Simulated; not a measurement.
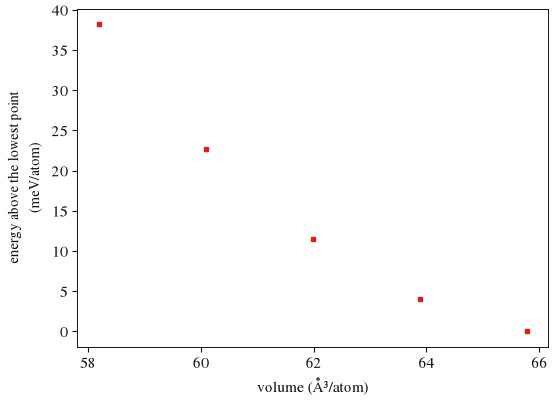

The picture above shows the energy above the lowest point against volume for Ba, space group Im-3m (No. 229) (one of a set of cubic test structures, which need not be the stable phase).

Calculation (development build): equation of state of a cubic crystal from periodic Kohn-Sham density functional theory without spin; pressure corrected for the finite basis. Level: HSE06.

structure type bcc; atoms in cell 1; space group number 229; lattice centring body-centred primitive; k mesh 6×6×6; occupation method Fermi–Dirac; occupation width 0.1 eV; wave cutoff 300 eV; datasets hand-made PAW; density tolerance 1e-10 eV; bands 9; density cutoff ratio 4; search for lower states default; exchange singularity regularized.

### Read off the course of the energy above the lowest point.

It falls from 38.3 meV/atom at volume 58.19 Å³/atom to 0.0 meV/atom at 65.78 Å³/atom.

Limits of the calculation: modest k-mesh, values are not fully converged in k; the volumes run don't bracket the minimum of the energy, so any equilibrium value is extrapolated.
